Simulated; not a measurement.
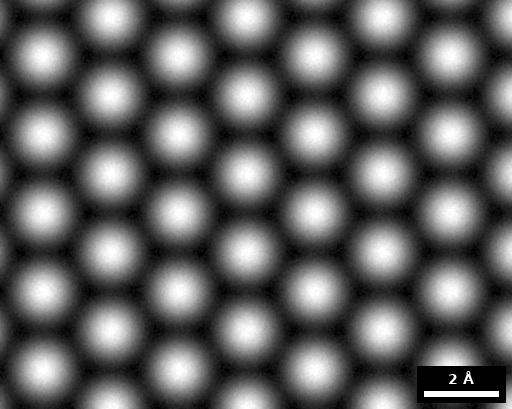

HAADF-like image of Ti (Pm-3m, No. 221) along [111]. Simulated incoherent Z contrast: every atom adds Z^1.6 spread by a probe of 1.05 Å full width; channelling and multiple scattering are left out. The display is stretched by a gamma of 0.65; percentages refer to the linear signal. Shot noise was added. Structure used: the geometry relaxed with DFT r2SCAN, scalar-relativistic, plane waves, PAW; the starting structure was generated, so it need not be a known form of this composition.

What can be read from this image?

Answer. The columns repeat on a hexagonal net with a repeat of 2.14 Å (plane group p6mm). All columns are alike (Ti). The shortest distance between visible columns is 2.14 Å in projection. Along the beam the structure repeats every 4.55 Å (by the cell; the image doesn't show it).

The r2SCAN cell relaxation behind this took 23 s on one thread (processor not recorded). The program was a development build.
